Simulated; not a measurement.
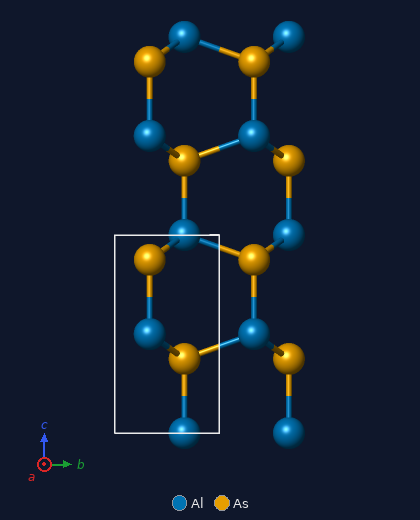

Projection along an edge of the hexagonal mesh, stacking direction c upwards. Every atom sits on one of the three columns of the mesh; call them A, B, C in the order in which they first turn up. The sequence starts with the first layer at or above the cell's origin.

AlAs. Coordinates: coordinates from a relaxation with the program, DFT, r2SCAN, plane waves, PAW; the starting structure was generated, so it need not be a known form of this composition.

List the layers of one repeat.

Al(A) – As(A) – Al(B) – As(B) (four layers in 6.58 Å).

How are the As layers alone stacked?

As layers alone: AB, the hexagonal close-packed type.

Which positions between or in the As layers do the other atoms fill?

Al: two tetrahedral sites in each hexagonal cell.

What short polytype symbol fits?

Polytype symbol 2H, the symbol of a tetrahedral polytype (number of double layers in the repeat and lattice).

Time and hardware: the r2SCAN relaxation behind this (4 atoms in its input) took 16 s of wall time on 2 threads (processor not recorded). The program was a development build.
